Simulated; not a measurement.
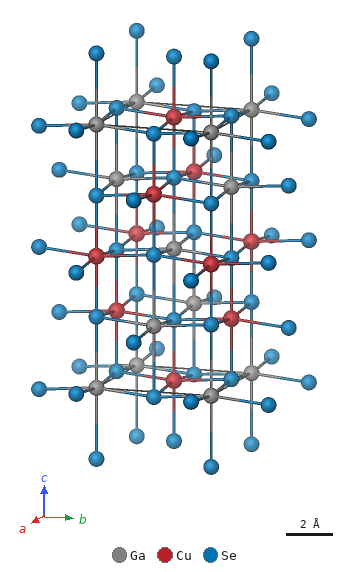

Starting structure of solid GaCuSe2 (built on the LiScO2-141 type type). Style: ball-and-stick. Shown: the conventional cell (2 times the calculation's cell), slightly off an axis. Lengths and directions refer to the drawn axes.

Level of theory: DFT, PBEsol, plane waves, PAW.

Input file:
```yaml
crystal:
  lattice:
    - [-2.70260294, 2.70260294, 5.96860727]
    - [2.70260294, -2.70260294, 5.96860727]
    - [2.70260294, 2.70260294, -5.96860727]
  atoms:
    - { symbol: Ga, position: [0.0, 0.0, 0.0] }
    - { symbol: Ga, position: [0.75, 0.25, 0.5] }
    - { symbol: Cu, position: [0.25, 0.75, 0.5] }
    - { symbol: Cu, position: [0.5, 0.5, 0.0] }
    - { symbol: Se, position: [0.26997976, 0.26997976, 0.0] }
    - { symbol: Se, position: [0.01997976, 0.51997976, 0.5] }
    - { symbol: Se, position: [0.73002024, 0.73002024, 0.0] }
    - { symbol: Se, position: [0.48002024, 0.98002024, 0.5] }
kpoints:
  mp_grid: { grid: [6, 6, 6] }
hamiltonian:
  xc: pbesol
scf:
  occupations: { method: fermi_dirac, width: 0.03 }
relax:
  f_tol: 0.01
  cell: {}
  max_steps: 120
output:
  write_density: true
  write_potential: true
  elf: true
  volumetric_format: npy
```

Launched with:
```bash
dft run input.yaml --threads 4 --pin off --max-ram 4608MiB --backend cpu --events-out ev --progress --plain --runs-dir out
```

**Predict the outcome.**

The largest moves relative to the cell, 0.18 Å, are those of Se5, Se6, Se7 and Se8. Se6 goes along −c. Ga and Cu stay in place. Cell: a = b 5.405 → 5.205 Å (−3.7 %), c 11.937 → 10.486 Å (−12.2 %). Volume −18.6 %. Some distances before and after: Ga1–Se5 3.223 → 2.655 Å, Cu3–Se6 2.746 → 2.589 Å, Ga1–Se6 2.713 → 2.603 Å, Cu3–Se5 2.713 → 2.603 Å. Bond angles that change, for instance: Se6–Cu4–Se6 169.9° → 178.6°, Se5–Ga2–Se5 169.9° → 178.6°, Ga2–Se7–Ga2 169.9° → 178.6°. The space group stays I4_1/amd (No. 141). After 5 accepted moves (6 points after the start) the energy has fallen by 1.449 eV per cell of the calculation. Largest force component: 0.14 eV/Å at the start, 0.0025 eV/Å at the end. The pressure goes from −9.80 to 0.00 GPa. The SCF was repeated once at an unchanged geometry on a basis and grid sized afresh for the cell, which shifted the energy by 8.1 meV per cell of the calculation at most. The run took 53 s on 4 threads of Arm Neoverse V1, with other jobs on the host, peak memory 0.92 GiB.

The structure at the end:

```xyz
8
Lattice="-2.6023 2.6023 5.2432 2.6023 -2.6023 5.2432 2.6023 2.6023 -5.2432" Properties=species:S:1:pos:R:3 pbc="T T T"
Ga    0.0000    0.0000    0.0000
Ga    0.0000    2.6023    2.6216
Cu    2.6023    0.0000    2.6216
Cu    0.0000    0.0000    5.2432
Se    0.0000    0.0000    2.6545
Se    2.6023    0.0000    0.0329
Se    0.0000    0.0000    7.8319
Se    2.6023    0.0000    5.2103
```

The end point in the same view:

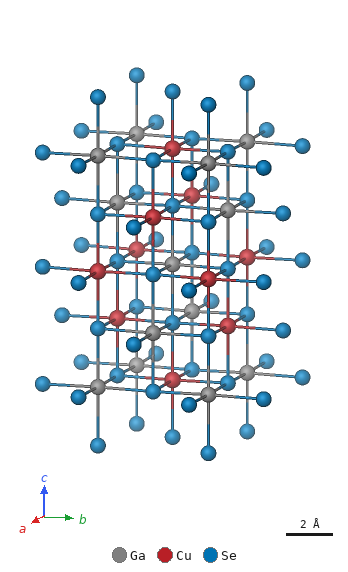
